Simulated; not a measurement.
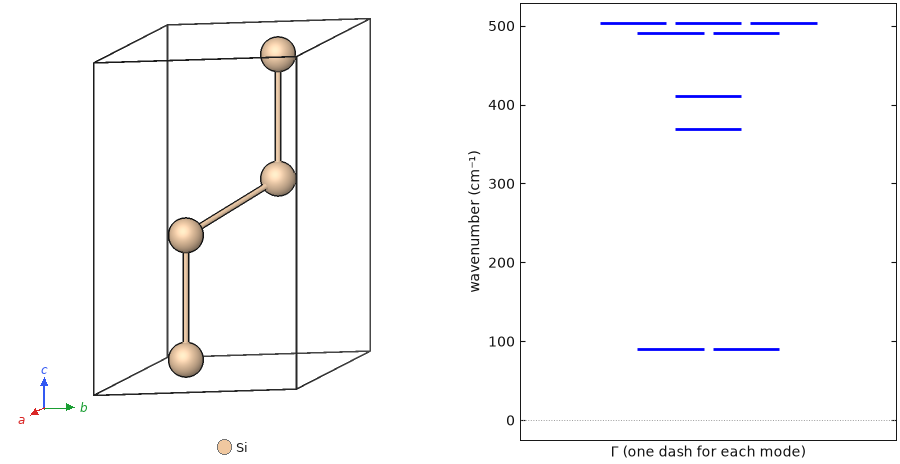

The picture above shows the zone-centre optical phonon frequencies (the three acoustic modes are left out) for Si, space group P6_3/mmc (No. 194). The conventional cell is drawn beside the plot.

Structure:
```yaml
crystal:
  lattice:
    - [3.82492, 0.00000, 0.00000]
    - [-1.91246, 3.31248, 0.00000]
    - [0.00000, 0.00000, 6.32350]
  atoms:
    - { symbol: Si, position: [0.33333, 0.66667, 0.00049] }
    - { symbol: Si, position: [0.66667, 0.33333, 0.50049] }
    - { symbol: Si, position: [0.33333, 0.66667, 0.37451] }
    - { symbol: Si, position: [0.66667, 0.33333, 0.87451] }
```

Computed with an electronic-structure code: perturbation theory at the zone centre of a relaxed insulator, optical modes (intensities summed over a level), dielectric tensors and Born charges, a negative frequency is imaginary, spin-unpolarised plane waves. Level: PBEsol.

- periodic directions: 3
- potentials: PAW
- wave cutoff: 420 eV
- k mesh: 6×6×4

Q: What do the frequencies say about stability?

A: No frequency is imaginary, so the structure is stable to these displacements (zone-boundary modes weren't tested here).

Q: Where does the highest mode lie?

A: The highest mode lies at 504.7 cm⁻¹.

Q: List the optical modes with their degeneracies.

A: 90.6 (×2), 369.1, 410.4, 490.2 (×2), 503.3, 504.7 (×2) cm⁻¹.

Limits of the calculation: response not fully shown to be converged on the k mesh.

Timing: the PBEsol phonon run behind this took 18 s of wall time on 2 threads of AMD EPYC 9R45 (Zen 5), with a peak memory of 1 GiB. Command: `dft run input.yaml --threads 2 --pin off --max-ram 2211MiB --backend cpu --events-out ev --progress --plain --runs-dir out`. The host was shared, so the time is rough. The program was a development build.
